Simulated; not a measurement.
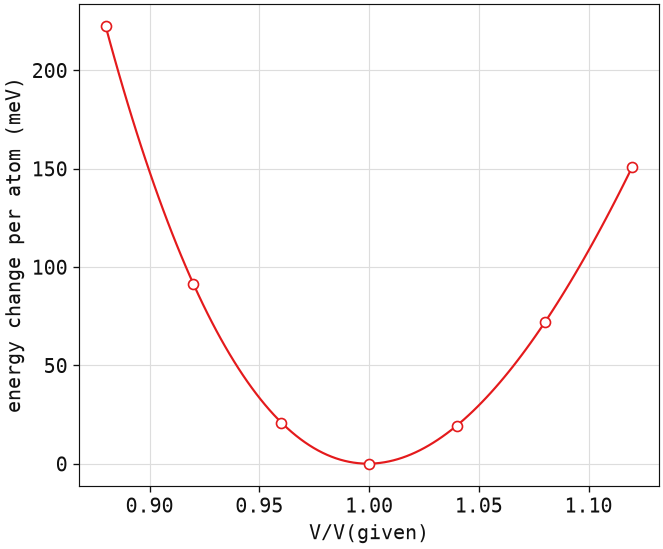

The picture above shows the energy change per atom against V/V(given).

Method: plane-wave DFT, scalar-relativistic PAW made under PBE with cores redone for the functional, no dispersion; the given relaxed cell is scaled uniformly, energy at zero smearing counts from the unscaled cell, pressure at the given Fermi-Dirac smearing is positive in compression. Level: PBEsol, no spin polarisation.

Q: For which of these solids was it computed?
A. Re, Fm-3m (No. 225), 14.6 Å³/atom
B. Te, Fd-3m (No. 227), 44.0 Å³/atom
C. Mo, P6_3/mmc (No. 194), 15.6 Å³/atom

A: C, Mo: energy change per atom from 0 meV to 222 meV, V0 15.6 Å³/atom, B0 258 GPa. The others give: Te, energy change per atom from 0.00 meV to 75.08 meV, V0 44 Å³/atom, B0 30.2 GPa; Re, energy change per atom from 0 meV to 322 meV, V0 14.6 Å³/atom, B0 391 GPa.

Cost: 21 timed runs behind this (PBEsol equation of state) took 1.3 to 2.3 s of wall time each (median 1.6 s), on 2 threads of Arm Neoverse V2 or Intel Xeon Platinum 8259CL (Skylake/Cascade Lake). The hosts were shared, so the times are rough. The program was a development build.
